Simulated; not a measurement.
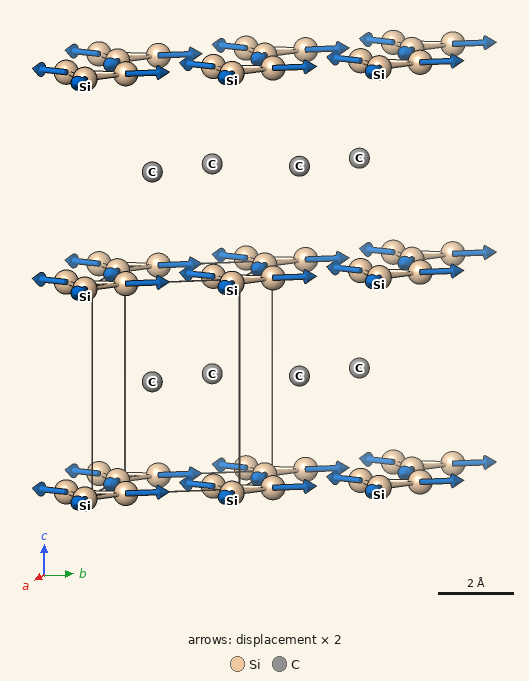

This is a relaxation of a crystal of Si$_{3}$C$_{2}$ (a generated structure, set up in P-62m) (coarse preliminary run). The starting structure is drawn; blue arrows show the displacements (the part carried along by the change of the cell is left out), magnified 2 times.

A ball-and-stick model of the cell of the calculation, repeated 1 × 2 × 2 with one cell outlined, seen slightly off an axis.

These are results of an electronic-structure code, DFT PBE, scalar-relativistic, plane waves, PAW, not measurements.

Input file:
```yaml
crystal:
  lattice:
    - [4.14517211, 0.0, 0.0]
    - [-2.07258605, 3.58982435, 0.0]
    - [0.0, 0.0, 5.67014182]
  atoms:
    - { symbol: Si, position: [0.22739241, 0.0, 0.0] }
    - { symbol: Si, position: [0.0, 0.22739241, 0.0] }
    - { symbol: Si, position: [0.77260759, 0.77260759, 0.0] }
    - { symbol: C, position: [0.33333333, 0.66666667, 0.5] }
    - { symbol: C, position: [0.66666667, 0.33333333, 0.5] }
basis:
  ecutwfc: 420
kpoints:
  mp_grid: { grid: [6, 6, 4] }
hamiltonian:
  xc: pbe
scf:
  occupations: { method: gaussian, width: 0.1 }
  lower_state_search: "off"
output:
  forces: true
  stress: true
  eigenvalues: true
relax:
  adjacent_minimum: "off"
  f_tol: 0.04
  max_steps: 70
  cell: { stress_tol: 0.4 }
```

Run as
```bash
dft run input.yaml --threads 1 --pin off --max-ram 2560MiB --backend cpu --events-out ev --progress --plain --runs-dir out
```

**What happened in the run?**

Over 17 accepted moves (19 points after the start) the energy falls by 24.996 eV per cell of the calculation. Largest force component: 43 eV/Å at the start, 0.0093 eV/Å at the end. Pressure: 59.54 GPa at the start and −0.06 GPa at the end. At 2 points the geometry stayed and the basis and grid were re-selected for the new cell (energy shift of 43.5 meV per cell of the calculation at most each time). The largest moves relative to the cell, 0.63 Å, are those of Si1, Si2 and Si3. Si3 goes along [−1 −1 0]. C stays in place. The drawn cell changes as follows: a = b 4.145 → 4.756 Å (+14.7 %), c 5.670 → 2.764 Å (−51.3 %); the volume changes by −35.8 %. Some distances before and after: Si1–Si1 5.670 → 2.764 Å, Si1–Si2 1.633 → 2.958 Å, Si1–C4 3.278 → 2.060 Å, Si1–Si2 (another image) 2.851 → 2.647 Å. New near contacts form: Si1–C4 (3.28 → 2.06 Å), Si1–C5 (3.28 → 2.06 Å), Si2–C4 (3.28 → 2.06 Å), Si2–C5 (3.28 → 2.06 Å). Near contacts open: Si1–Si2 (1.63 → 2.96 Å), Si1–Si3 (1.63 → 2.96 Å), Si2–Si3 (1.63 → 2.96 Å). The space group stays P-62m (No. 189).

Time and hardware: the PBE cell relaxation behind this (5 atoms in its input) took 1.7 min of wall time on one thread of Arm Neoverse N1, with a peak memory of 0.38 GiB. The host was shared, so the time is rough. The program was a development build.
